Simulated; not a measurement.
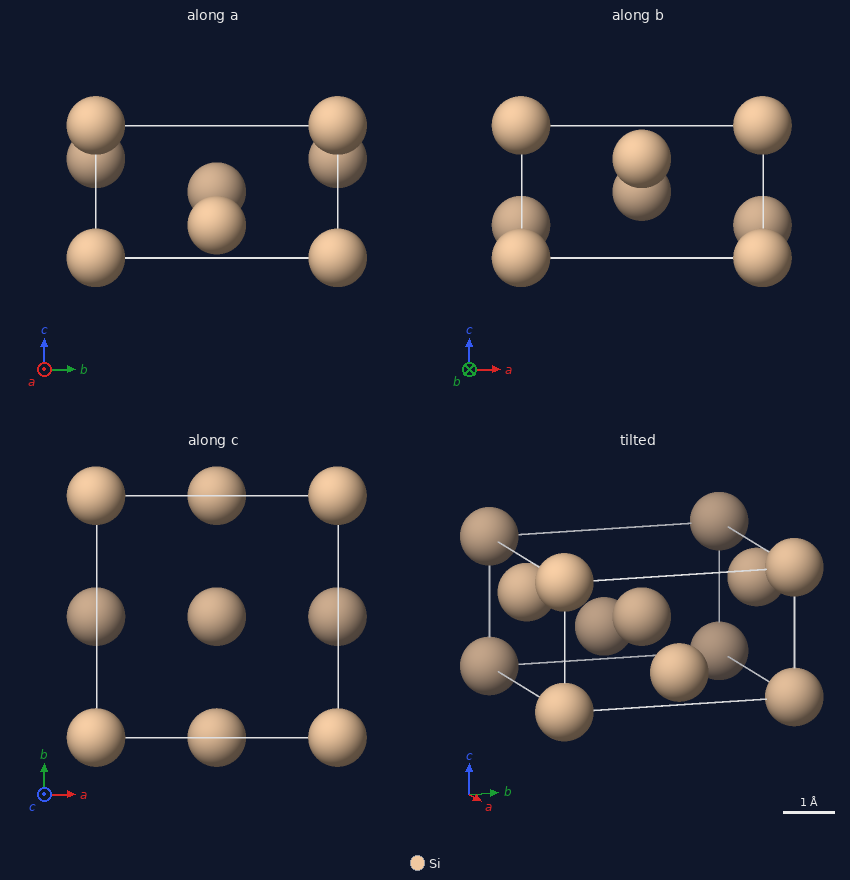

Crystal structure, spheres-only style, seen along the a axis, along the b axis, along the c axis and slightly off an axis. One drawn cell (a repeat of the simulation cell) is outlined, and atoms on its boundary appear in each equivalent place.

Lattice parameters: a = 4.782 Å, b = 4.789 Å, c = 2.622 Å, α = 90.00°, β = 90.00°, γ = 90.00°. Put a along x and b in the xy plane.

Write down what is shown as a POSCAR file, with free fractional coordinates to two decimals.

```
Si
1.0
     4.782    0.000    0.000
     0.000    4.789    0.000
     0.000    0.000    2.622
Si
4
Direct
  0.50 0.00 0.75
  0.00 0.00 0.00
  0.00 0.50 0.25
  0.50 0.50 0.50
```

The structure comes from a structure type filled with this element by a generator (whether the element takes this form wasn't checked). The picture shows the end point of a geometry optimisation with the program, DFT PBEsol, scalar-relativistic, plane waves, PAW.

Cost: the PBEsol cell relaxation behind this (2 atoms in its input) needed 4.6 min of wall time on one thread (processor not recorded). The program was a development build.
